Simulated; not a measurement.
The input:

```
crystal:
  lattice:
    - [0.0, 2.0014747379, 2.0014747379]
    - [2.0014747379, 0.0, 2.0014747379]
    - [2.0014747379, 2.0014747379, 0.0]
  atoms:
    - { symbol: Mo, position: [0.0, 0.0, 0.0] }
basis:
  ecutwfc: 600
  ecutrho_ratio: 5
kpoints:
  mp_grid: { grid: [18, 18, 18] }
  band_path:
    path:
      - [[0.0, 0.0, 0.0], [0.5, 0.0, 0.5], [0.625, 0.25, 0.625]]
      - [[0.375, 0.375, 0.75], [0.0, 0.0, 0.0], [0.5, 0.5, 0.5], [0.5, 0.25, 0.75], [0.5, 0.0, 0.5]]
    npoints: 10
hamiltonian:
  xc: pbe
scf:
  occupations: { method: gaussian, width: 0.05 }
  n_extra_bands: 20
output:
  forces: true
  stress: true
  eigenvalues: true
  populations: true
  dos: { projected: true, de: 0.02, nscf_kmesh: { grid: [27, 27, 27] } }
  bader: true
magnetization:
  noncollinear: true
  spin_orbit: true
checkpoint:
  read: start.run
  write: ck
  compress: false
  write_wavefunctions: false
  write_every: 100000
```

What does the calculation give for the electronic structure? The path is Γ–X–U|K–Γ–L–W–X.

A metal: 4 spinor bands cross the Fermi level along this path (the two partners of a degenerate pair count as two). The density of states at the Fermi level is about 1.3 per eV and cell (mean within 0.25 eV). By projected weight, the states within 0.3 eV of the Fermi level are Mo 4d almost alone. The tallest peak in the window is at −0.3 eV; by projected weight it is Mo 4d almost alone.

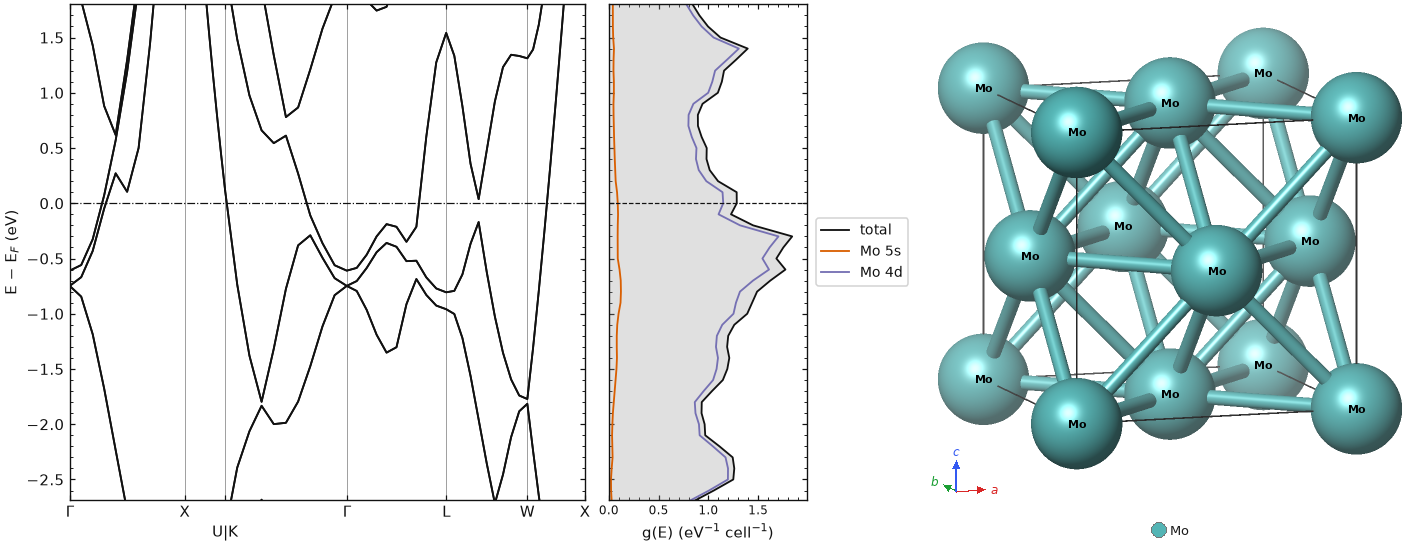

Band structure and density of states, beside the structure. Energies are counted from the Fermi level. The partial curves are projected on Löwdin-orthogonalised atomic shells.

The PBE single point with spin-orbit coupling behind this took 36 s of wall time on 4 threads (processor not recorded). The program was a development build.
